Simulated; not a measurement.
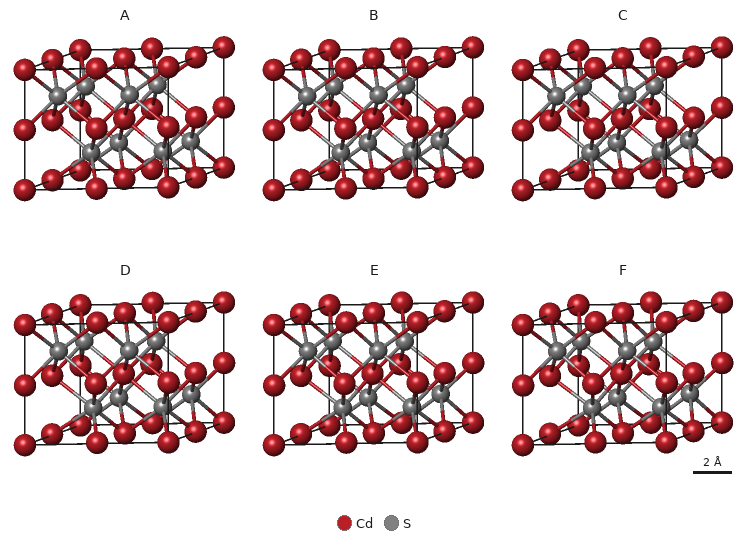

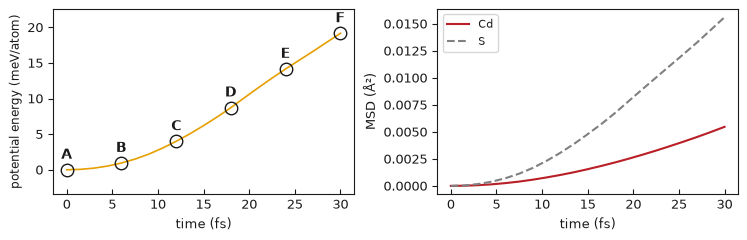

A Born-Oppenheimer molecular dynamics run of a 16-atom cell of CdS (built on the NiAs type), 30 fs long. Frames (A at 0 fs, B at 6 fs, C at 12 fs, D at 18 fs, E at 24 fs, F at 30 fs) and the history of the run. A ball-and-stick model of the simulation cell, seen slightly off an axis. Bonds to atoms that aren't drawn are left out.

Level of theory: DFT, PBEsol, plane waves, PAW. Set-up: plane-wave cutoff 420 eV; k-point mesh 3 × 3 × 3; Fermi-Dirac smearing 0.026 eV; Langevin thermostat (NVT); set temperature 300 K; time step 1.5 fs.

Question: What do the frames and curves show?

Answer: In the second half of the run the atoms are, in the root-mean-square, this far from where they began (common drift taken out): S 0.10 Å, Cd 0.06 Å. The run lasts only 30 fs, too short to tell vibration from diffusion. The mean temperature in the second half is 242 K (standard deviation 26 K). The potential energy is still drifting at the end, so the run hasn't reached equilibrium. The potential energy in the second half lies on average 12.7 meV per atom above the first frame.

Cost: the PBEsol dynamics run behind this (16 atoms in its input) took 6.3 min of wall time on 4 threads of Arm Neoverse N1, with a peak memory of 1.5 GiB. Launch command: `dft run input.yaml --threads 4 --pin off --max-ram 3686MiB --backend cpu --events-out ev --progress --plain --runs-dir out`. The host was shared, so the time is rough. The program was a development build.
